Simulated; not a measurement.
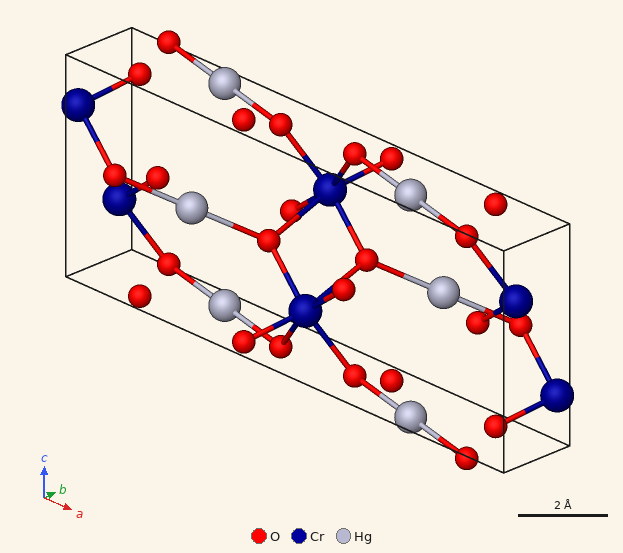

The crystal in a ball-and-stick representation, seen slightly off an axis. One conventional unit cell is outlined, and atoms on its boundary appear in each equivalent place. Cell: a = 11.01 Å, b = 5.91 Å, c = 5.03 Å, α = 90.00°, β = 112.27°, γ = 90.00°.

The model is a generated cell, made by putting these elements into a known structure type (the compound may or may not exist in this form); its atoms and cell weren't optimised. A calculation with the program used it as input.

State composition, symmetry and coordination.

Answer. The stoichiometry is CrHgO₄. Its lattice is base-centred monoclinic, its space group C2/c (No. 15). The cell comprises 4 formula units: 4 Cr, 4 Hg, 16 O. Numbers of contacts at bonding distance: Cr 6, Hg 2 and O 1 to 3 (mean 2.0).

All computed values are from DFT, PAW plane waves, r2SCAN. Settings: a basis cut at 500 eV, k-points about 0.27 Å⁻¹ apart, cold smearing of 0.099 eV, no spin polarisation (a spin-restricted run, not always the ground state).

Does it come out as a metal, or with a gap?

Answer. A semiconductor at this level, with a gap of 1.01 eV on the k-mesh.

How are the electrons shared out in a Bader analysis?

Answer. Cr +2.20 e; Hg +1.21 e; O -0.97 to -0.74 e.

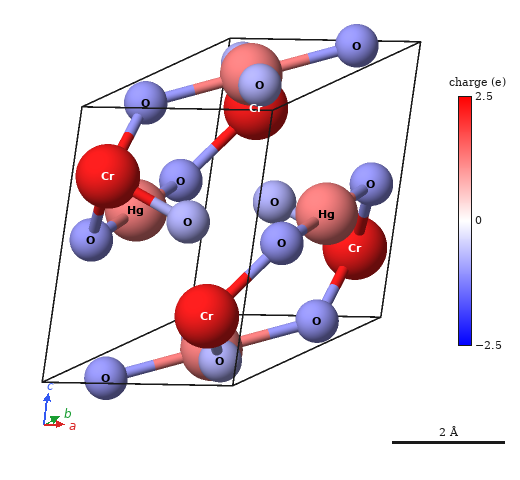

The atoms coloured by those charges. The run's cell of 12 atoms is drawn, so axes and origin can differ from the first picture.

Is this an equilibrium geometry for the method given?

Answer. No. The largest force is 3.10 eV/Å, on O. The pressure is -8.4 GPa, so the cell would contract. The stress isn't hydrostatic: its largest component is 11.4 GPa in size.

Timing: the run behind this (12 atoms in its input) needed 3.7 min on one thread (processor not recorded). The program was a development build.
